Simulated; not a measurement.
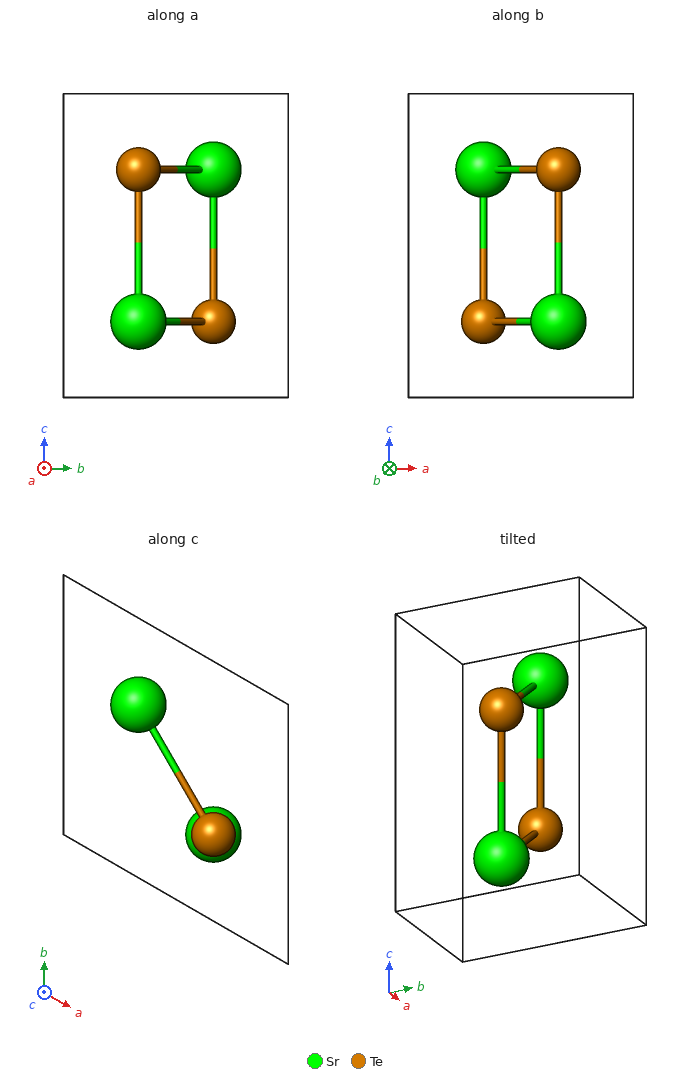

Structure drawing (ball-and-stick), viewed along the a axis, along the b axis, along the c axis and slightly off an axis. The conventional unit cell is drawn as a box.

Lattice parameters: a = 5.6771 Å, b = 5.6771 Å, c = 6.6418 Å, α = 90.000°, β = 90.000°, γ = 120.000°.

Record the structure as a CIF with its space group and independent sites.

```cif
data_structure
_symmetry_space_group_name_H-M 'P 63/m m c'
_symmetry_Int_Tables_number 194
_cell_length_a 5.6771
_cell_length_b 5.6771
_cell_length_c 6.6418
_cell_angle_alpha 90.000
_cell_angle_beta 90.000
_cell_angle_gamma 120.000
_cell_volume 185.38
loop_
_atom_site_label
_atom_site_type_symbol
_atom_site_symmetry_multiplicity
_atom_site_Wyckoff_symbol
_atom_site_fract_x
_atom_site_fract_y
_atom_site_fract_z
_atom_site_occupancy
Sr1 Sr 2 d 0.3333 0.6667 0.7500 1
Te1 Te 2 c 0.3333 0.6667 0.2500 1
```

Origin of the cell: a structure type filled with these elements by a generator (whether the compound takes this form wasn't checked). Earlier steps of the study may have refined or changed the cell and positions. It was set up as input for a calculation with the program.

Cost: the run behind this (4 atoms in its input) was stopped at its time limit after 31 min of wall time on 2 threads of Arm Neoverse V1, with a peak memory of 2.3 GiB. Launch command: `dft run input.yaml --threads 2 --pin off --max-ram 3686MiB --backend cpu --events-out ev --progress --plain --runs-dir out`. The host was shared, so the time is rough. The program was a development build.
